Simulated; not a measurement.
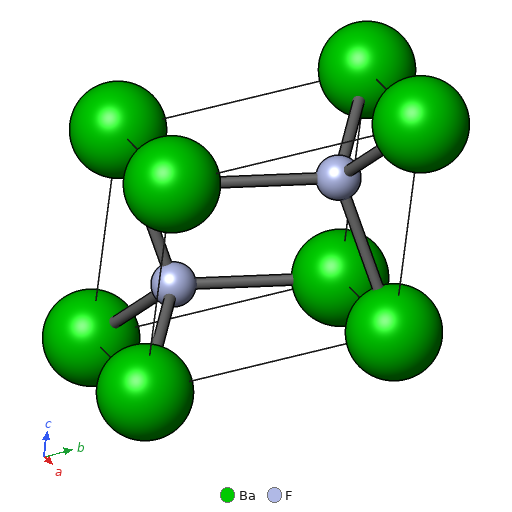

System: BaF₂, space group Fm-3m (No. 225) (cell built by us, not taken from a database). The picture shows the cell.

Input of the run:
```
crystal:
  lattice:
    - [0.0, 3.0971637705, 3.0971637705]
    - [3.0971637705, 0.0, 3.0971637705]
    - [3.0971637705, 3.0971637705, 0.0]
  atoms:
    - { symbol: Ba, position: [0.0, 0.0, 0.0] }
    - { symbol: F, position: [0.25, 0.25, 0.25] }
    - { symbol: F, position: [0.75, 0.75, 0.75] }
kpoints:
  mp_grid: { grid: [6, 6, 6] }
hamiltonian:
  xc: r2scan
scf:
  occupations: { method: fixed }
dielectric: {}
```

Calculation: Born effective charges by linear response at the zone centre, in units of the proton charge, Cartesian axes of the given cell; DFT, r2SCAN, plane waves, PAW. Level: r2SCAN, no spin polarisation.

periodic directions 3; potentials PAW; wave cutoff 500 eV; k mesh 6×6×6.

What does the calculation give for the mean Born effective charge of each atom? The cases: Ba; F 1; F 2.

The largest in size is that of Ba, 2.58 e, and the charges add up to 0.00 e. The charges are isotropic.

```csv
atom,mean Born effective charge (e)
Ba,2.582
F 1,-1.291
F 2,-1.291
```

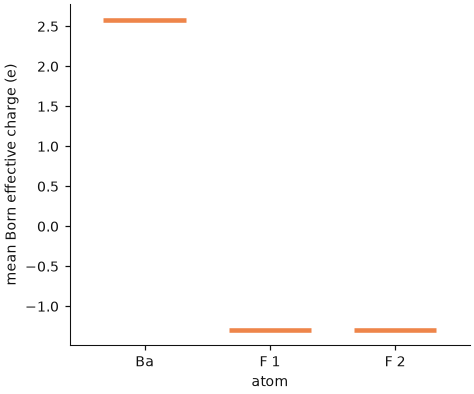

The run behind this (3 atoms in its input) took 6.3 s (wall time) on 2 threads (processor not recorded). The program was a development build.
